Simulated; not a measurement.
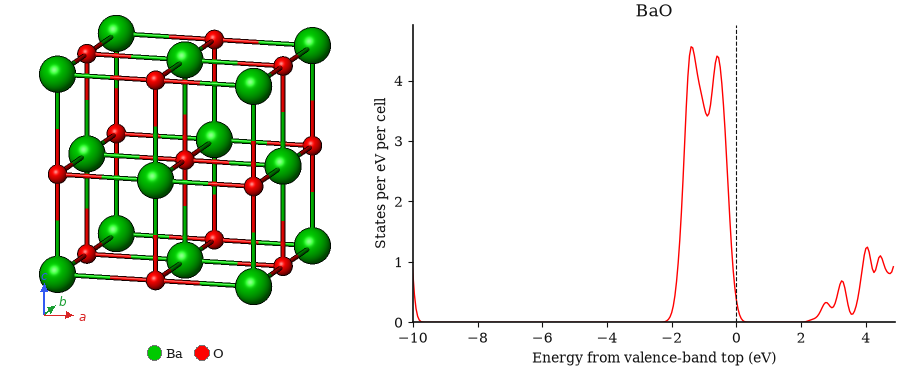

Density of states, beside the structure. Energies are counted from the top of the valence band. The curve is built from the levels of the k mesh with Gaussians 0.3 eV wide, which also blur the band edges.

System: BaO, space group Fm-3m, 2 atoms in the cell, rocksalt type.

Method: DFT, r2SCAN with spin-orbit coupling, plane waves, PAW, 8×8×8 k mesh, 500 eV cutoff.

Is there a gap at the Fermi level, and how wide?

Answer. There is a gap; over the k points computed it is 2.34 eV (direct among those points).

How wide is the upper valence band?

Answer. The upper group of valence states starts about 2.0 eV under the valence-band top, with a gap beneath it; it holds about 6 electrons a cell.

Timing: the run behind this (2 atoms in its input) needed 14 s (wall time) on one NVIDIA H100 GPU, with 2 threads of AMD EPYC 7R13 (Zen 3). The host was shared, so the time is rough. The program was a development build.
